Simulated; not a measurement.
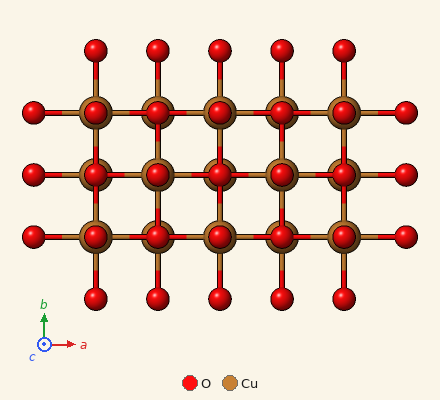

The structure, seen along [001]; the drawing may span several cells.

Structure (in its standard cell), the geometry relaxed with DFT, PAW plane waves, lda, spin-orbit; the starting structure was generated, so it need not be a known form of this composition:

```cif
data_structure
_symmetry_space_group_name_H-M 'Fm-3m'
_symmetry_Int_Tables_number 225
_cell_length_a 4.1243
_cell_length_b 4.1243
_cell_length_c 4.1243
_cell_angle_alpha 90.000
_cell_angle_beta 90.000
_cell_angle_gamma 90.000
_cell_volume 70.15
loop_
_atom_site_label
_atom_site_type_symbol
_atom_site_symmetry_multiplicity
_atom_site_Wyckoff_symbol
_atom_site_fract_x
_atom_site_fract_y
_atom_site_fract_z
_atom_site_occupancy
O1 O 4 b 0.50000 0.00000 0.00000 1
Cu1 Cu 4 a 0.00000 0.00000 0.00000 1
```

Predict the [001] zone-axis pattern (300 kV, kinematic, B = 0.5 Å²).

Answer. The spots form a square net with both shortest vectors at d = 2.06 Å, 90.0° apart. They are 2 0 0 and 0 2 0. The pattern has symmetry 4mm. The lattice centring (F) removes all reflections that break h + k = 2n, h + l = 2n.

Strongest reflections with d > 0.80 Å, one of each family (|F|² from tabulated Gaussian fits of the electron scattering factors, times a small damping for the curvature of the Ewald sphere):

| hkl | d (Å) | I (strongest = 100) |
| --- | --- | --- |
| 2 0 0 | 2.062 | 100 |
| 2 2 0 | 1.458 | 52 |
| 4 0 0 | 1.031 | 21 |
| 4 2 0 | 0.922 | 15 |

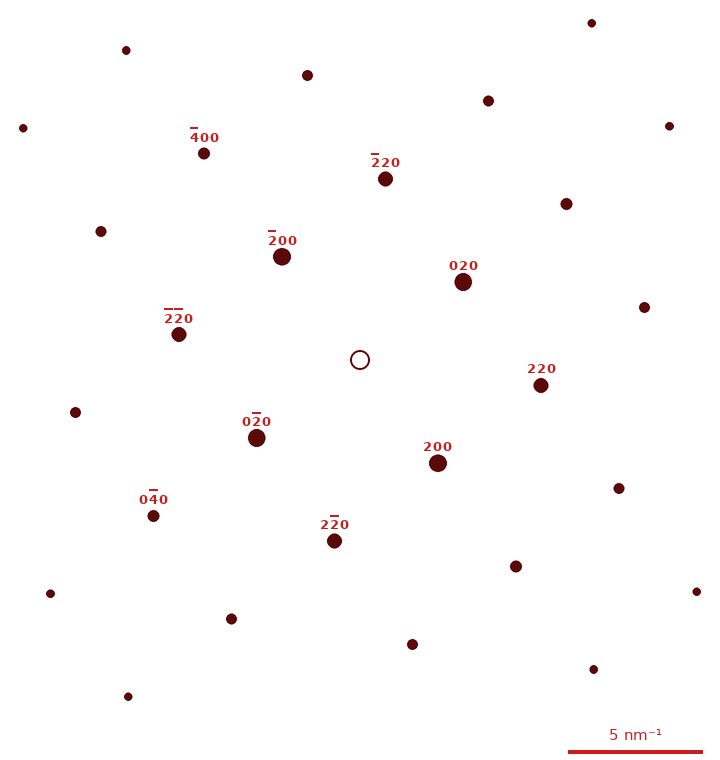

Calculated pattern, seen from the source side with [001] pointing towards the source.

Time and hardware: the run behind this (2 atoms in its input) took 2.2 min on 2 threads of Arm Neoverse V2. The command was `dft run input.yaml --threads 2 --pin off --max-ram 3584MiB --backend cpu --events-out ev --progress --plain --runs-dir out`. The host was shared with other jobs. The program was a development build.
